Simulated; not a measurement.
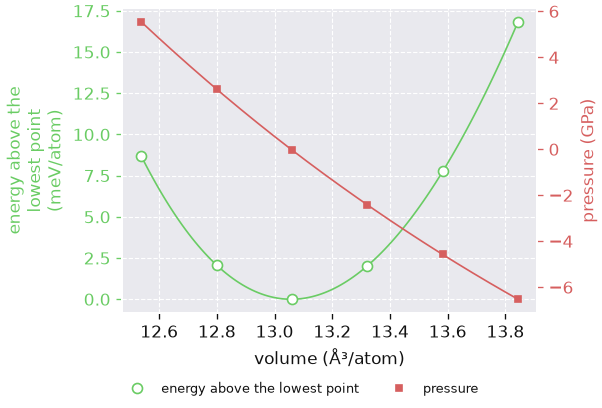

The plot gives the computed energy above the lowest point and pressure against volume for As₂O₃, space group Pn-3m (No. 224) (one of a set of cubic test structures, which need not be the stable phase).

Calculation (development build): equation of state of a cubic crystal from periodic Kohn-Sham density functional theory without spin, third-order Birch-Murnaghan fit to the free energies; pressure corrected for the finite basis. Level: PBE.

structure type cubic X2O3; atoms in cell 10; space group number 224; lattice centring simple cubic; k mesh 11×11×11; occupation method Fermi–Dirac; occupation width 0.06123 eV; wave cutoff 930 eV; datasets hand-made PAW; density tolerance 1e−09 eV; bands 58; density cutoff ratio 5; search for lower states default.

> What equilibrium volume and bulk modulus follow from the curve?

A third-order Birch–Murnaghan fit gives V0 = 13.06 Å³/atom, B0 = 126 GPa and B′ = 4.1.

> How does the pressure vary with volume?

It falls from 5.5 GPa at volume 12.54 Å³/atom to −6.5 GPa at 13.84 Å³/atom, and changes sign near 13.06 Å³/atom.

Note: cubic model structure, not the ambient form; modest k-mesh, values are not fully converged in k.
